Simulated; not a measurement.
System: rocksalt CaSe, space group Fm-3m (No. 225), 2 atoms in the primitive cell, relaxed with r2SCAN; unstrained, cubic a = 5.935 Å. The cell is strained biaxially in the xy plane; the length along z is relaxed again with r2SCAN. Points keep the names of the unstrained cell; those that the strain makes unlike carry their directions on the cubic axes x, y, z. Level of theory: PBE, built-in PAW set, no spin polarisation, no spin-orbit coupling, 8×8×8 k mesh, 420 eV cutoff, Fermi-Dirac smearing of 0.02 eV.

At 0 % the lowest conduction levels at the points plotted lie 2.06 eV (X [001]), 2.06 eV (X [100]/[010]) and 3.29 eV (Γ) above the valence top at Γ.

> How does each level move from −3.04 % to +5.11 %?

X [001] rises by 0.27 eV, X [100]/[010] rises by 0.32 eV and Γ falls by 0.68 eV. Unstrained, the X points are equivalent. At +5.11 % the lowest conduction level is 2.20 eV at X [001] and 2.24 eV at X [100]/[010] above the valence top, a splitting of 0.04 eV, or 9 meV for each 1 % of strain on average.

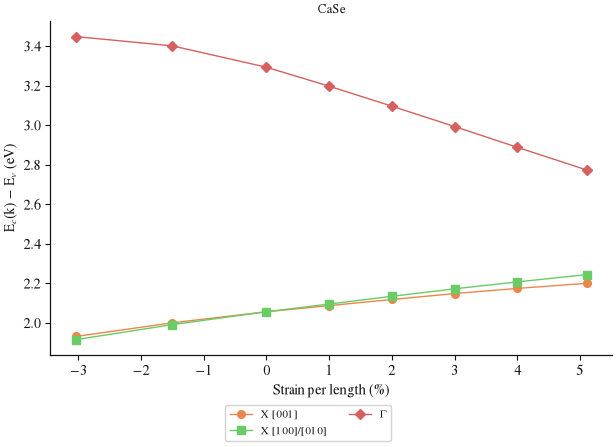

Lowest conduction level at each named k point, counted from the valence-band top at Γ.

```
 strain  X [001] (eV)  X [100]/[010] (eV)  Γ (eV)
−3.04 %          1.93                1.92    3.45
 −1.5 %          2.00                1.99    3.40
    0 %          2.06                2.06    3.29
   +1 %          2.09                2.09    3.20
   +2 %          2.12                2.13    3.10
   +3 %          2.15                2.17    2.99
   +4 %          2.17                2.21    2.89
+5.11 %          2.20                2.24    2.77
```

The strain splits the threefold valence top at Γ, and levels count from its highest part. Spin-orbit coupling is left out, which matters for Se. LDA, GGA and most meta-GGA functionals understate gaps.

Run times: 8 timed runs behind this (PBE single point; inputs of 2 atoms) took 0.86 to 9.1 s of wall time each (median 4.4 s), on 2 to 4 threads of Arm Neoverse V1 or Intel Xeon at 2.5 GHz (Skylake/Cascade Lake), where recorded. Launch command of the longest: `dft run input.yaml --threads 2 --pin off --max-ram 2211MiB --backend cpu --events-out ev --progress --plain --runs-dir out`. Some hosts were shared, so the times are rough. The program was a development build.
